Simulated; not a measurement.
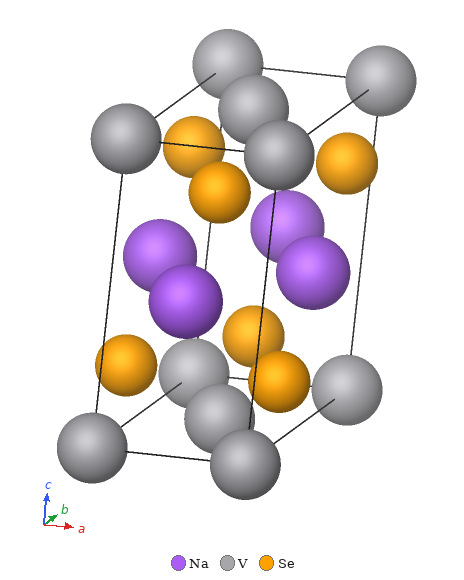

Spheres-only drawing of the structure, looking slightly off an axis. One cell (the run's own, in a reduced setting) is framed, with atoms on its boundary repeated.

```
CELL_PARAMETERS angstrom
1.87095 -3.24058 0.00000
5.61286 3.24058 0.00000
1.87095 1.08019 6.76303
ATOMIC_POSITIONS crystal
Na 0.00000 0.50000 0.50000
Na 0.50000 0.00000 0.50000
V 0.00000 0.00000 0.00000
V 0.50000 0.50000 0.00000
Se 0.50000 0.23450 0.79650
Se 0.00000 0.73450 0.79650
Se 0.00000 0.26550 0.20350
Se 0.50000 0.76550 0.20350
```

Theory: DFT, PAW plane waves, PBE+U. Numerical settings: 420 eV cutoff, k-points about 0.34 Å⁻¹ apart, Fermi-Dirac smearing of 0.1 eV, U = 5.94 eV and J = 0.92 eV on V d, around-mean-field double counting, collinear spins.

What charge does Bader's analysis assign to each element?

Answer. Na +0.83 e; V +1.35 e; Se -1.09 e.

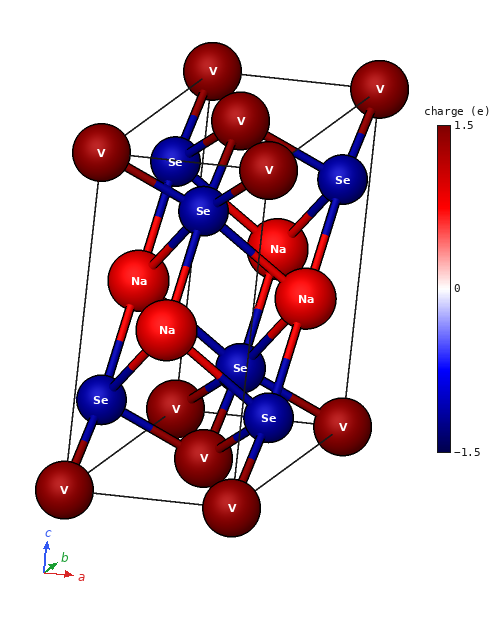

The atoms coloured by those charges.

Shown is a generated cell, made by putting these elements into a known structure type (the compound may or may not exist in this form), as it stood before any relaxation. It was run through an electronic-structure code as a DFT input.

At this level of theory the cell isn't at rest (compressed, at 5 GPa and force components up to 0.6 eV/Å), so its distances can differ from those at equilibrium, the more so the softer the solid.

Run time: the run behind this (8 atoms in its input) took 3.8 min on one thread (processor not recorded). The program was a development build.
